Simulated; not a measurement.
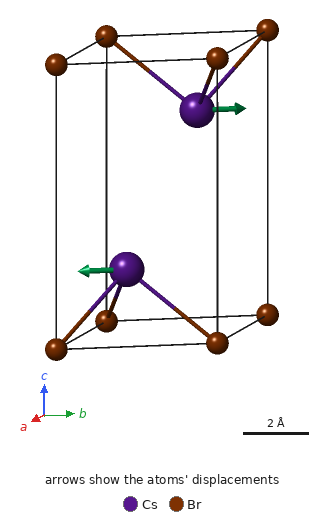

The lowest optical mode of solid Cs2Br (a generated structure), space group P-3m1 (No. 164), at the zone centre. The green arrows give the relative displacements of the atoms. The picture is a ball-and-stick view of the cell of the calculation, seen slightly off an axis.

Theory: DFT PBE+D3(BJ), scalar-relativistic, plane waves, PAW. Settings: plane-wave cutoff 420 eV; k-point mesh 12 × 12 × 6; occupations fermi dirac; smearing width 0.15 eV; no spin polarisation.

The frequencies depend somewhat on the k-mesh and the smearing.

Q: Is the structure stable against all modes at this point?

A: Yes: this softest mode has a real frequency, and so have all others here. That speaks for this wave vector alone: the rest of the zone isn't judged here. This is the E_g mode (doubly degenerate; one member of the set is drawn) at 31 cm⁻¹, the lowest optical level, Raman-active by symmetry. The Br atoms stay at rest; atoms of one kind move against one another, with no net shift of their sublattice.

The PBE+D3(BJ) phonon run behind this took 6.7 min (wall time) on one thread of Intel Xeon 6975P-C (Granite Rapids), with a peak memory of 2.2 GiB. Command: `dft run input.yaml --threads 1 --pin off --max-ram 3072MiB --backend cpu --events-out ev --progress --plain --runs-dir out`. The host was shared with other jobs. The program was a development build.
